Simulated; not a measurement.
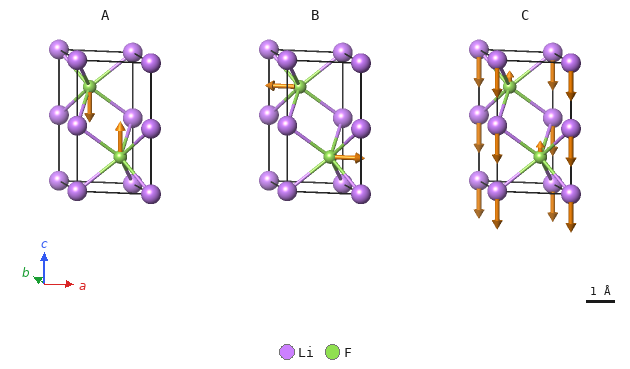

Three optical modes of crystalline LiF (a generated structure) at the zone centre, in no order (one member of each degenerate set). Displacements are drawn as orange arrows; their common scale and sign are arbitrary. Style: ball-and-stick. Shown: the cell of the calculation, slightly off an axis.

Method: DFT PBE, scalar-relativistic, plane waves, PAW. Settings: plane-wave cutoff 420 eV; k-point mesh 12 × 12 × 6; occupations fixed; no spin polarisation.

Frequencies are those without the non-analytic (LO–TO) term.

**Order them from the lowest to the highest frequency (imaginary ones first).**

B (180 cm⁻¹), C (265 cm⁻¹), A (362 cm⁻¹). B, E₂g: The Li atoms stay at rest; all motion is along a; atoms of one kind move against one another, with no net shift of their sublattice. C, A₂u: The Li sublattice moves against the F sublattice, along c; the kinetic energy is shared as Li 73 %, F 27 %. A, B₁g: The Li atoms stay at rest; all motion is along c; atoms of one kind move against one another, with no net shift of their sublattice.

Cost: the PBE phonon run behind this took 1.9 min (wall time) on one thread of AMD EPYC 9R45 (Zen 5), with a peak memory of 1 GiB. The command was `dft run input.yaml --threads 1 --pin off --max-ram 2560MiB --backend cpu --events-out ev --progress --plain --runs-dir out`. The host was shared, and the program was a development build.
